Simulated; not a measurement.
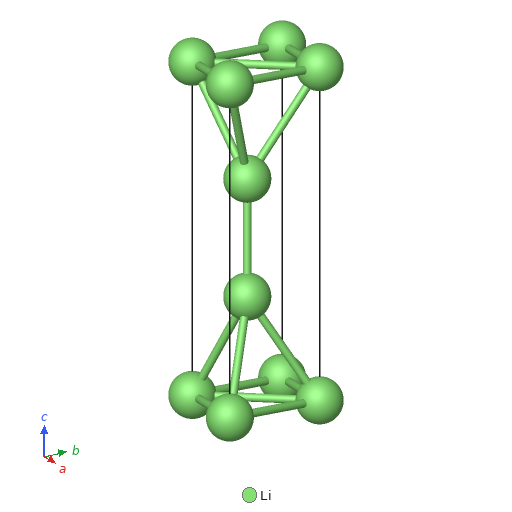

System: Li, space group P-6m2 (No. 187). The picture shows the cell.

Input of the run:
```
crystal:
  lattice:
    - [3.0091395101, 2.89e-08, 0.0]
    - [-1.5045697801, 2.6059912448, 0.0]
    - [0.0, 0.0, 7.7936938345]
  atoms:
    - { symbol: Li, position: [0.6666666667, 0.3333333333, 0.6767071168] }
    - { symbol: Li, position: [0.6666666667, 0.3333333333, 0.3232928832] }
    - { symbol: Li, position: [0.0, 0.0, 0.0] }
basis:
  ecutwfc: 420
kpoints:
  mp_grid: { grid: [18, 18, 6] }
hamiltonian:
  xc: pbe
scf:
  occupations: { method: fermi_dirac, width: 0.15 }
output:
  eigenvalues: true
phonons:
  method: dfpt
  eigenvectors: true
  qmesh: [3, 3, 1]
  temperatures: { t_max: 1000, t_step: 100 }
  qpath:
    path:
      - [[0.0, 0.0, 0.0], [0.5, 0.0, 0.0], [0.33333333, 0.33333333, 0.0], [0.0, 0.0, 0.0], [0.0, 0.0, 0.5], [0.5, 0.0, 0.5], [0.33333333, 0.33333333, 0.5], [0.0, 0.0, 0.5]]
      - [[0.5, 0.0, 0.5], [0.5, 0.0, 0.0]]
      - [[0.33333333, 0.33333333, 0.5], [0.33333333, 0.33333333, 0.0]]
    npoints: 8
```

Run as:
```bash
dft run input.yaml --threads 1 --pin off --max-ram 3072MiB --backend cpu --events-out ev --progress --plain --runs-dir out
```

How it was computed, with an electronic-structure code: harmonic phonon frequencies at the irreducible points of a q mesh with atoms at rest in the given cell, q in fractions of the reciprocal cell vectors, no long-range term at q = 0, imaginary frequencies are negative, the first points where there are many; plane waves with PAW datasets. Level: PBE, no spin polarisation.

```tsv
setting	value
wave cutoff	420 eV
k mesh	18×18×6
occupations	Fermi–Dirac
smearing width	0.15 eV
pressure	0 GPa
phonon method	linear response
q mesh	3×3×1
```

What does the calculation give for the phonon frequencies at several wave vectors (in fractions of the reciprocal vectors of the given cell)?

Two modes are imaginary at (0 0 0), the softest at 68.8i cm⁻¹, so the structure is dynamically unstable. The highest mode among the wave vectors computed lies at 339.2 cm⁻¹, at (0.33 0.33 0).

```json
{"at": "(0 0 0)", "frequency (cm⁻¹)": "-68.8"}
{"at": "(0 0 0)", "frequency (cm⁻¹)": "-68.8"}
{"at": "(0 0 0)", "frequency (cm⁻¹)": "0.0"}
{"at": "(0 0 0)", "frequency (cm⁻¹)": "0.0"}
{"at": "(0 0 0)", "frequency (cm⁻¹)": "0.0"}
{"at": "(0 0 0)", "frequency (cm⁻¹)": "102.0"}
{"at": "(0 0 0)", "frequency (cm⁻¹)": "102.0"}
{"at": "(0 0 0)", "frequency (cm⁻¹)": "281.3"}
{"at": "(0 0 0)", "frequency (cm⁻¹)": "284.2"}
{"at": "(0 0.33 0)", "frequency (cm⁻¹)": "68.3"}
{"at": "(0 0.33 0)", "frequency (cm⁻¹)": "119.4"}
{"at": "(0 0.33 0)", "frequency (cm⁻¹)": "124.0"}
{"at": "(0 0.33 0)", "frequency (cm⁻¹)": "200.1"}
{"at": "(0 0.33 0)", "frequency (cm⁻¹)": "242.8"}
{"at": "(0 0.33 0)", "frequency (cm⁻¹)": "250.7"}
{"at": "(0 0.33 0)", "frequency (cm⁻¹)": "294.4"}
{"at": "(0 0.33 0)", "frequency (cm⁻¹)": "295.8"}
{"at": "(0 0.33 0)", "frequency (cm⁻¹)": "315.8"}
{"at": "(0.33 0.33 0)", "frequency (cm⁻¹)": "144.9"}
{"at": "(0.33 0.33 0)", "frequency (cm⁻¹)": "189.1"}
{"at": "(0.33 0.33 0)", "frequency (cm⁻¹)": "246.0"}
{"at": "(0.33 0.33 0)", "frequency (cm⁻¹)": "274.9"}
{"at": "(0.33 0.33 0)", "frequency (cm⁻¹)": "276.2"}
{"at": "(0.33 0.33 0)", "frequency (cm⁻¹)": "278.3"}
{"at": "(0.33 0.33 0)", "frequency (cm⁻¹)": "291.0"}
{"at": "(0.33 0.33 0)", "frequency (cm⁻¹)": "310.0"}
{"at": "(0.33 0.33 0)", "frequency (cm⁻¹)": "339.2"}
```

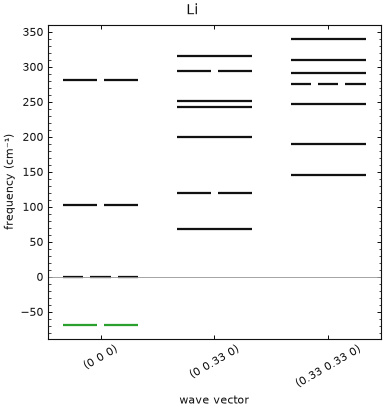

Imaginary frequencies are drawn as negative.

Note: levels loosely converged; metal sensitive to the k mesh; vibrations at or below zero.

Run time: the PBE phonon run behind this took 5.1 min of wall time on one thread of Arm Neoverse V2, with a peak memory of 1.3 GiB. The host was shared with other jobs. The program was a development build.
